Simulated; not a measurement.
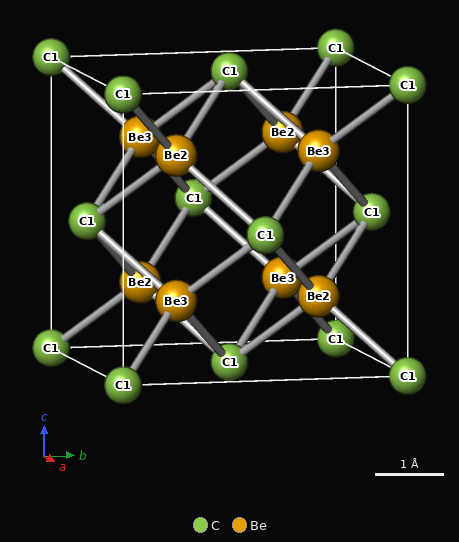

Fig. 1: The structure (ball-and-stick view of the cell 4 times as large as that of the calculation, set on its symmetry axes, seen slightly off an axis; atoms are numbered from 1 in the order of the input). An atom can appear more than once, as a periodic image. Near neighbours in the periodic cell (some may lie outside the picture): C has 8 Be at 1.87 Å; Be has 4 C at 1.87 Å.

Run report: Be$_{2}$C, band-structure calculation

The run: band-structure calculation of Be$_{2}$C (Fm-3m, 3 atoms in the cell). Method and program: DFT, r2SCAN, plane waves, PAW, no spin polarisation.

The structure was built on a prototype by a generator. The geometry comes from this level: r2SCAN (a point of a series of strains). Figures and captions count atoms from 1; the log counts them from 0 in places.

**The input**
```yaml
crystal:
  lattice:
    - [0.0, 2.1604856385, 2.1604856385]
    - [2.1604856385, 0.0, 2.1604856385]
    - [2.1604856385, 2.1604856385, 0.0]
  atoms:
    - { symbol: C, position: [0.0, 0.0, 0.0] }
    - { symbol: Be, position: [0.25, 0.25, 0.25] }
    - { symbol: Be, position: [0.75, 0.75, 0.75] }
kpoints:
  mp_grid: { grid: [10, 10, 10] }
  band_path:
    path:
      - [0.0, 0.0, 0.0]
      - [0.5, 0.0, 0.5]
      - [0.625, 0.25, 0.625]
      - [0.375, 0.375, 0.75]
      - [0.5, 0.5, 0.5]
      - [0.5, 0.25, 0.75]
      - [0.0, 0.5, 0.5]
    npoints: 1
hamiltonian:
  xc: r2scan
scf:
  occupations: { method: fixed }
  n_extra_bands: 4
output:
  forces: true
  stress: true
  eigenvalues: true
  write_density: true
  write_potential: true
  elf: true
  volumetric_format: npy
```

Run as:
```bash
dft run input.yaml --threads 4 --pin off --max-ram 4608MiB --backend cpu --events-out ev --progress --plain --runs-dir out
```

**Log**
```
scf.n_extra_bands = 4 over 4 filled bands (N_el = 8.0): the run solves 8 bands
Engine: dft, aarch64-unknown-linux-gnu
Pseudopotentials: kind: paw
Pseudopotential: C, paw, valence charge 4, recommended cutoff 500 eV (meta_gga), C.paw
Pseudopotential: Be, paw, valence charge 2, recommended cutoff 500 eV (meta_gga), Be.paw
Functional definition: r2SCAN
  parameter k0 = 0.174
  parameter k1 = 0.065
  parameter a1 = 4.9479
  exchange = r2scan_x(k0 = k0, k1 = k1, a1 = a1)
  correlation = r2scan_c
Crystal: 3 atoms, lattice volume = 20.169 Å³
Basis set: ecut = 500 eV, 531 PW (Γ), exchange–correlation on 96×96×96 points (64 copies of the dense FFT grid, shifted against one another)
Bands: 8, of which v1, the nominal top of the filled ones, is band 4 counted from 1 (3 counted from 0)
Symmetry: 48 space group operations
Space group: Fm-3m (ITA 225), of the structure as read, at distance tolerance 2.7e-5 Å
k-points: 47 of 1000
Non-local potential: C, projectors of the file, l = 0: 2, l = 1: 2, l = 2: 1
Non-local potential: Be, projectors of the file, l = 0: 2, l = 1: 2, l = 2: 1
PAW form: soft (Blöchl's): semilocal exchange-correlation on the pseudo side does not see the compensation charge
PAW frozen core: C, regenerated for the run's functional (the file was generated under x = pbe(κ = 0.804, μ = 0.2195149727645171), c = pbe(β = 0.06672455060314922))
PAW frozen core: Be, regenerated for the run's functional (the file was generated under x = pbe(κ = 0.804, μ = 0.2195149727645171), c = pbe(β = 0.06672455060314922))
PAW one-centre angular grid: C, 302 points (default); XC on 239 of its mesh's 2573 points in the sphere
PAW one-centre angular grid: Be, 302 points (default); XC on 255 of its mesh's 2635 points in the sphere
Initial density: superposition of atomic densities (neutral atoms: chi_scale 0, normalization atom), corrected by the library's trained network
Initial wavefunctions: pseudopotential atomic-orbital guess
Functional: x = r2scan, c = r2scan; τ floored in thin density (d = 2e-4 eV/Å³)
SCF iter   1: F=—  HF=-439.083440 eV  |F-HF|=—  |Δ(HF+E_count)|=         —  Δρ=7.46e-3  dr2=1.14e-2  dr2_τ=2.52e-1  ethr=1.77e-3  ⟨swp⟩=5.0  Hψ=2529  notcnv=0  defer=70
preconditioner: auto → none  [insulator: Δε(μ)=1.392 eV  Ē_g=14.959 eV  n_scr=0 (ndim 8)  ℏωp=23.4 eV  f_vac=0.000  ε∞_Penn≈3.4]
SCF iter   2: F=—  HF=-439.207199 eV  |F-HF|=—  |Δ(HF+E_count)|=   1.24e-1  Δρ=4.62e-3  dr2=2.18e-3  dr2_τ=1.54e-4  ethr=1.42e-4  ⟨swp⟩=2.1  Hψ=1047  notcnv=0  defer=89
SCF iter   3: F=—  HF=-439.208216 eV  |F-HF|=—  |Δ(HF+E_count)|=   1.02e-3  Δρ=1.14e-3  dr2=1.24e-4  dr2_τ=1.74e-5  ethr=2.73e-5  ⟨swp⟩=3.0  Hψ=633  notcnv=0  defer=92
SCF iter   4: F=—  HF=-439.208243 eV  |F-HF|=—  |Δ(HF+E_count)|=   2.71e-5  Δρ=6.51e-5  dr2=5.07e-7  dr2_τ=3.97e-8  ethr=1.55e-6  ⟨swp⟩=1.3  Hψ=392  notcnv=0  defer=91
SCF iter   5: F=—  HF=-439.208243 eV  |F-HF|=—  |Δ(HF+E_count)|=   4.37e-7  Δρ=2.36e-5  dr2=1.33e-7  dr2_τ=4.07e-9  ethr=6.33e-9  ⟨swp⟩=2.0  Hψ=557  notcnv=0  defer=1
SCF iter   6: F=-439.208243 eV  HF=-439.208243 eV  |F-HF|=7.36e-9  |Δ(HF+E_count)|=   2.88e-8  Δρ=1.03e-5  dr2=2.46e-8  dr2_τ=4.76e-10  ethr=1.25e-9  ⟨swp⟩=8.5  Hψ=2311  notcnv=0
SCF 1 converged in 6 iterations: F = -439.208243 eV  dr2 = 2.46e-8
  greatest PAW one-centre occupation: 0.638 electrons in one spin orbital (limit 2), on the C atom at site 0 (counted from 0), in its partial waves of l = 0
NSCF: frozen V_eff on 7 k-points
SCF converged after 6 iterations
Free energy (F): -439.208243 eV
Harris-Foulkes:  -439.208243 eV  (|F-HF|=7.36e-9)
Internal energy: -439.208243 eV  (E = F + TS)
E sigma→0 (E₀):  -439.208243 eV
Fermi energy:    9.631063 eV
--- Per-component energies (eV) ---
  E_band       = 22.752332
  E_kinetic    = 135.714346
  E_local      = -86.855443  (includes V_loc(G=0)·N_el)
  E_nonlocal   = 34.468247
  E_hartree    = 28.056368
  E_xc         = -87.328163
  E_vxc        = -112.849835  (∫ρ·V_xc dr)
  E_paw        = -222.580629  (= ΣΔE_a)
  E_vpaw       = -9.273846  (= ΣTr[D̂ρ^β])
  E_aug_tail   = 0.000004  (compensation charges beyond the density's cutoff)
  E_vtau       = 5.437678  (kinetic-family band-sum trace: ∫τ·v_τ [+ j·A + Jᵃ·Aᵃ] dr)
  E_ewald      = -240.634145
  E_core_change = -0.048828  (= ΣΔE_core)
  E_smearing   = -0.000000  (= −TS)
  E_closure    = -0.000000  (closes the sum)
  Σ components = -439.208243   (vs F -439.208243, Δ=0.00e0)
--- Forces (eV/Å), atoms counted from 1 ---
  atom   1  C     -0.00000000     0.00000000     0.00000000
  atom   2  Be     0.00000000     0.00000000    -0.00000000
  atom   3  Be     0.00000000     0.00000000    -0.00000000
  max |Σ_I F_I| component: 9.25e-17 eV/Å
--- Stress (GPa, compression-positive) ---
       -0.002817       0.000000      -0.000000
       -0.000000      -0.002817      -0.000000
       -0.000000       0.000000      -0.002817
  P = ⅓ Tr σ = -0.0028 GPa (-0.028 kbar)
--- Band table (eV; the first three rows and the last of 47) ---
  k-point 0: bands = ["-6.3398", "9.6311", "9.6311", "9.6311", "14.2793", "14.2793", "14.2793", "17.0837"]
  k-point 1: bands = ["-6.1714", "8.2636", "9.3218", "9.3218", "14.7423", "14.7423", "15.1327", "17.5060"]
  k-point 2: bands = ["-5.6739", "5.8191", "8.7162", "8.7162", "15.5275", "15.5275", "16.0718", "18.6107"]
  k-point 46: bands = ["-2.2796", "3.1110", "3.3112", "3.7739", "15.0673", "18.5934", "19.4416", "21.4488"]
```

**File rho_z.tsv**
```
# z_ang	rho[e/angstrom^3]
# format = dft-planar-average/11
# lattice	0.000000000	2.160485638	2.160485638
# lattice	2.160485638	0.000000000	2.160485638
# lattice	2.160485638	2.160485638	0.000000000
# sites	3
# site	6	0.000000000	0.000000000	0.000000000
# site	4	1.080242819	1.080242819	1.080242819
# site	4	3.240728458	3.240728458	3.240728458
0.000000	6.156564e-1
0.127308	6.074132e-1
0.254616	5.825163e-1
0.381924	5.417224e-1
0.509231	4.886786e-1
0.636539	4.298717e-1
0.763847	3.725348e-1
0.891155	3.224317e-1
1.018463	2.827248e-1
1.145771	2.539753e-1
1.273078	2.350691e-1
1.400386	2.244767e-1
1.527694	2.210789e-1
1.655002	2.244767e-1
1.782310	2.350691e-1
1.909618	2.539753e-1
2.036925	2.827248e-1
2.164233	3.224317e-1
2.291541	3.725348e-1
2.418849	4.298717e-1
2.546157	4.886786e-1
2.673465	5.417224e-1
2.800772	5.825163e-1
2.928080	6.074132e-1
```

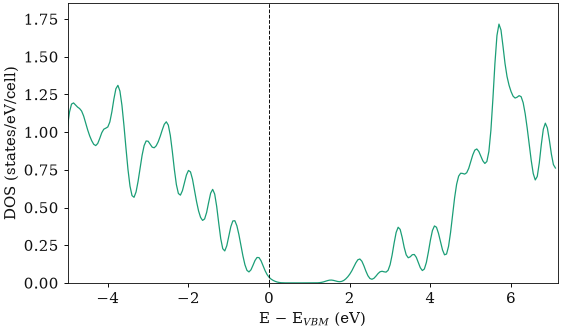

Fig. 2: Density of states (the curve is built from the levels of the k mesh with Gaussians 0.3 eV wide, which also blur the band edges), with energies from the valence-band top. There is a gap of 1.53 eV on the k-point mesh. Small ripples come from the finite k-point mesh.

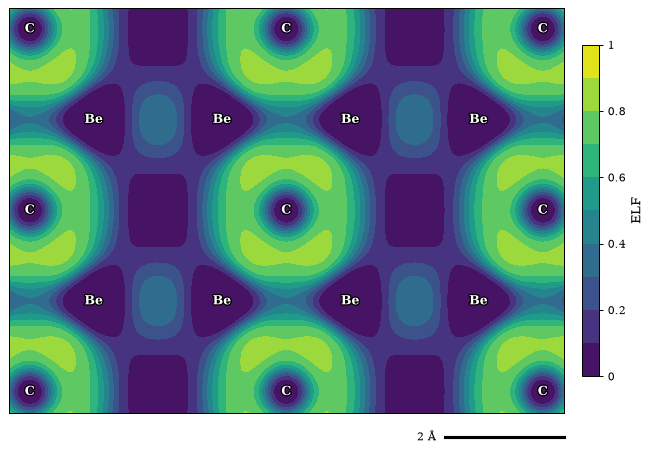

Fig. 3: Electron localisation function on the (101) plane of the conventional cell. Be–C (1.87 Å): the ELF is about 0.85 at the midpoint. The fields are those of the smooth PAW valence density.

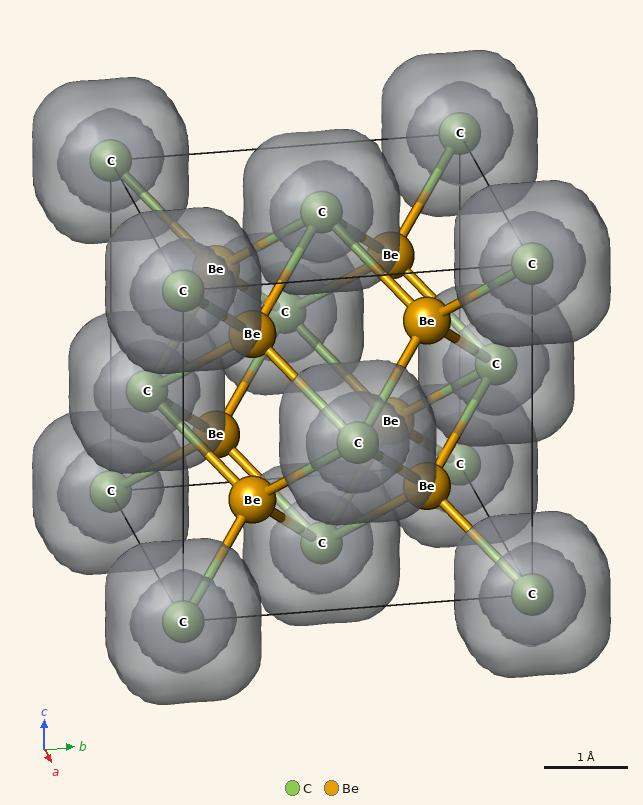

Fig. 4: Isosurface of the electron localisation function at 0.75 (grey), seen at an oblique angle. Only the valence region is drawn (cores and ρ < 0.01 e/Å³ removed). Sticks mark near contacts. The outline is the cell set on symmetry axes. Values along the shortest contacts: Be–C (1.87 Å): the ELF is about 0.85 at the midpoint.

**Results in brief**

- outcome: converged
- space group (tolerance 0.01 Å): Fm-3m (225)
- electrons treated: 8
- free energy: −439.2082 eV
- Fermi energy: 9.631 eV
- gap on the k-point mesh: 1.53 eV
- pressure: 0.00 GPa
- largest force (length of the vector): under 0.001 eV/Å
- hardware: 4 threads of Arm Neoverse V1, 24 GiB of memory available, shared host
- wall time: 0.85 s (CPU time 2.6 s)
- peak memory: 0.33 GiB
